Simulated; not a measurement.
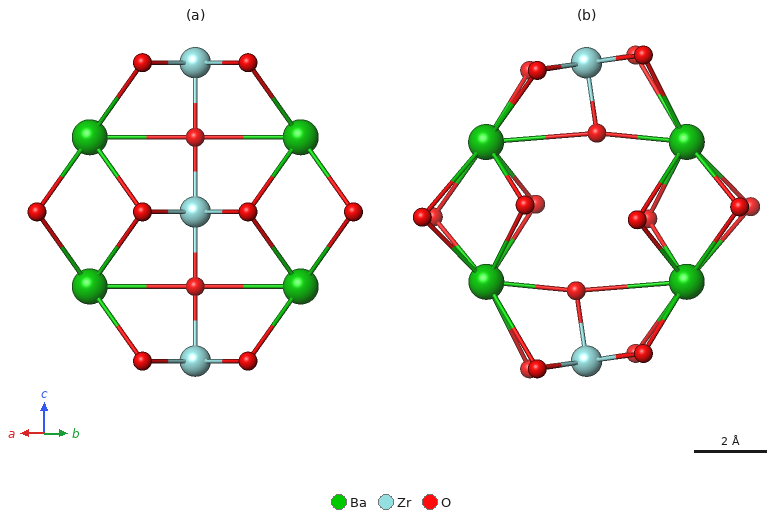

Left: perfect BaZrO3. Right: the same region with one point defect, after relaxing the atoms in a supercell of 40 sites. Style: ball-and-stick. Shown: the atoms within 5.4 Å of one point, in a slice 5.0 Å thick across the line of sight, along [110].

Theory: DFT, PBEsol, PAW, plane waves. (plane-wave cutoff 420 eV; k-point mesh 1 × 1 × 1; mesh shifted by (0.25, 0.25, 0.25); no spin polarisation) Fermi-Dirac smearing of 0.01 eV. A uniform background neutralises the charged cell. The axes drawn are those of the host's conventional cell.

Q: Which defect is it?

A: A zirconium atom is taken out (a vacancy).

The charge state of the cell is −4.

Q: How does the lattice respond?

A: Around the empty Zr site the host had 6 O at 2.09 Å; after relaxation the nearest atoms are 6 O at 2.22 to 2.24 Å. Of the host's atoms, a barium atom moves furthest from its site, by 0.44 Å.

Limits of the set-up: the periodic images lie only 8.4 Å apart, so the values are limited by the cell's size; the cell is charged, on a uniform background, and energies carry no finite-size correction.

The PBEsol relaxation behind this (39 atoms in its input) took 7.5 s of wall time on one NVIDIA GB200 GPU, with 8 threads of Arm Neoverse V2. Launch command: `dft run in.yaml --threads 8 --pin off --max-ram 118750MiB --runs-dir r --events-out ev --progress --plain --backend cuda --devices 0, --max-vram 170GiB`. The machine was shared with other jobs. The program was a development build.
